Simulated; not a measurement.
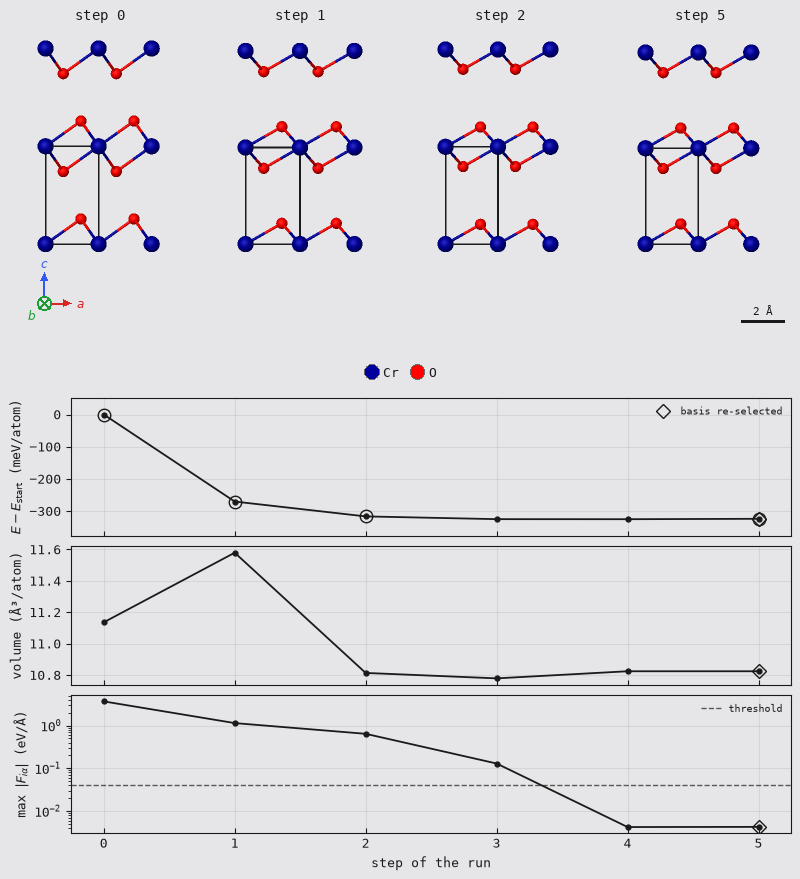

Frames of a relaxation of solid CrO2 (a generated structure, set up in P-3m1) (coarse preliminary run), marked on the history of the run. The picture is a ball-and-stick view of the cell of the calculation, repeated 2 × 1 × 2 with one cell outlined, seen along the b axis.

Computed with DFT PBE+D3(BJ), scalar-relativistic, plane waves, PAW. Set-up: plane-wave cutoff 420 eV; k-point mesh 6 × 6 × 4; occupations gaussian; smearing width 0.1 eV; collinear spin; cell and atoms relaxed; force threshold 0.04 eV/Å; at most 70 steps.

> What happens along the run?

The energy falls by 324 meV per atom in 4 accepted moves (5 points after the start). Largest force component: 3.7 eV/Å at the start, 0.0043 eV/Å at the end. The pressure goes from −26.55 to −0.11 GPa. At 1 point the geometry stayed and the basis and grid were re-selected for the new cell (energy shift of 1.3 meV per atom at most each time). The largest moves relative to the cell, 0.21 Å, are those of O atoms. Cr stays in place. The volume changes by −2.8 %, with a = b 2.890 → 2.879 Å (−0.4 %), c 4.617 → 4.522 Å (−2.1 %). Among the contacts that change: Cr–O 2.050 → 1.916 Å. Bond angles that change, for instance: O–Cr–O 90.3° → 82.6°, O–Cr–O 89.7° → 97.4°, Cr–O–Cr 89.7° → 97.4°. The space group stays P-3m1 (No. 164). Energy changes below include the shifts from bases selected anew. From step 0 to 1: O atoms move most (0.19 Å), volume +4.0 %, energy −270 meV per atom. From step 1 to 2: O atoms move most (0.06 Å), volume −6.6 %, energy −46.1 meV per atom. From step 2 to 5: O atoms move most (0.03 Å), energy −7.5 meV per atom.

The PBE+D3(BJ) cell relaxation behind this (3 atoms in its input) took 17 s on one thread of Intel Xeon Platinum 8259CL (Skylake/Cascade Lake), with a peak memory of 0.37 GiB. Launch command: `dft run input.yaml --threads 1 --pin off --max-ram 2048MiB --backend cpu --events-out ev --progress --plain --runs-dir out`. The host was shared with other jobs. The program was a development build.
